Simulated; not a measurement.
Mn2B

Input

```
crystal:
  lattice:
    - [1.9090324413, 1.1021803939, 2.5169280369]
    - [-1.9090324413, 1.1021803939, 2.5169280369]
    - [0.0, -2.2043607878, 2.5169280369]
  atoms:
    - { symbol: Mn, position: [0.6299396971, 0.6299396971, 0.6299396971] }
    - { symbol: Mn, position: [0.3700603029, 0.3700603029, 0.3700603029] }
    - { symbol: B, position: [0.0, 0.0, 0.0] }
basis:
  ecutwfc: 420
kpoints:
  mp_grid: { grid: [18, 18, 18] }
hamiltonian:
  xc: pbe
scf:
  occupations: { method: gaussian, width: 0.1 }
output:
  forces: true
  stress: true
  eigenvalues: true
  write_density: true
  write_potential: true
  elf: true
  volumetric_format: npy
relax:
  adjacent_minimum: "off"
  f_tol: 0.01
  max_steps: 80
  cell: { stress_tol: 0.05 }
```

Run with:

```sh
dft run input.yaml --threads 1 --pin off --max-ram 2560MiB --backend cpu --events-out ev --progress --plain --runs-dir out
```

Below, planes, directions and counts refer to the conventional cell (a = 3.82 Å, b = 3.82 Å, c = 7.54 Å, α = 90.00°, β = 90.00°, γ = 120.00°).

The fields are those of the relaxed geometry.

Space group R-3m; a structure generated by program, which may or may not match a known phase; computed without spin polarisation.

These are results of an electronic-structure code, DFT PBE, scalar-relativistic, plane waves, PAW, not measurements.

What will maps of the valence pseudo-density and electron localisation function show?

Mn–Mn (1.96 Å): ρ is about 1 e/Å³ halfway; the ELF is about 0.30 at the midpoint.

Metal or insulator at this level of theory?

It has no gap at the Fermi level at this level of theory.

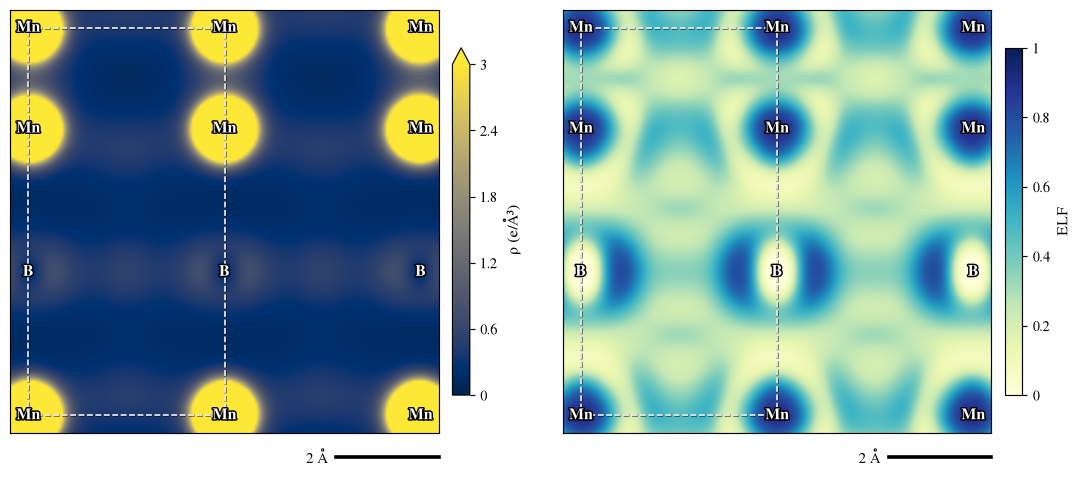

Computed valence pseudo-density and electron localisation function on the (100) plane of the conventional cell, in this order. 

Timing: the PBE cell relaxation behind this (3 atoms in its input) took 45 s of wall time on one thread of Intel Xeon 6975P-C (Granite Rapids), with a peak memory of 0.68 GiB. The host was shared, so the time is rough. The program was a development build.
